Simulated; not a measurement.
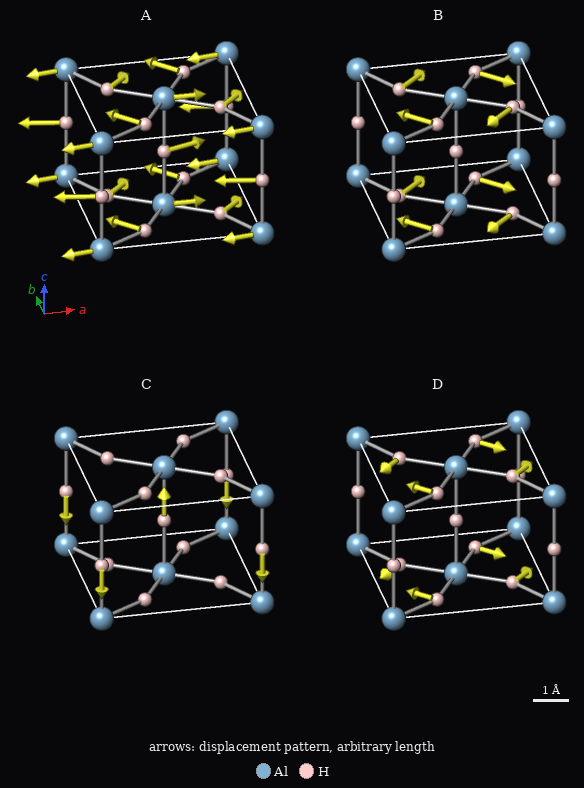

Four optical modes of crystalline AlH$_{3}$ (a generated structure) at the zone centre, in no order (one member of each degenerate set). Displacements are drawn as yellow arrows; their common scale and sign are arbitrary. Style: ball-and-stick. Shown: the cell of the calculation, from a free direction.

Method: DFT PBE, scalar-relativistic, plane waves, PAW. Set-up: plane-wave cutoff 420 eV; k-point mesh 6 × 6 × 8; occupations fixed; no spin polarisation.

Frequencies are those without the non-analytic (LO–TO) term.

> Order them from the lowest to the highest frequency (imaginary ones first).

A (300 cm⁻¹), B (556 cm⁻¹), D (982 cm⁻¹), C (1822 cm⁻¹). A, E_u: It mainly bends the Al–H bonds; the kinetic energy is shared as Al 86 %, H 14 %. B, A₁g: The Al and H (2b) atoms stay at rest; atoms of one kind move against one another, with no net shift of their sublattice; it mainly bends the Al–H bonds. D, B₂g: The Al and H (2b) atoms stay at rest; atoms of one kind move against one another, with no net shift of their sublattice; it mainly bends the Al–H bonds. C, A₁u: The H (4g) atoms stay at rest; the Al atoms hardly move; all motion is along c; atoms of one kind move against one another, with no net shift of their sublattice; of the bonds it mainly stretches Al–H, some lengthening while others shorten; the kinetic energy is shared as H 99 %, Al 1 %.

Timing: the PBE phonon run behind this needed 4.7 min (wall time) on one thread of Arm Neoverse V1, with a peak memory of 0.76 GiB. Launch command: `dft run input.yaml --threads 1 --pin off --max-ram 2048MiB --backend cpu --events-out ev --progress --plain --runs-dir out`. The host was shared with other jobs. The program was a development build.
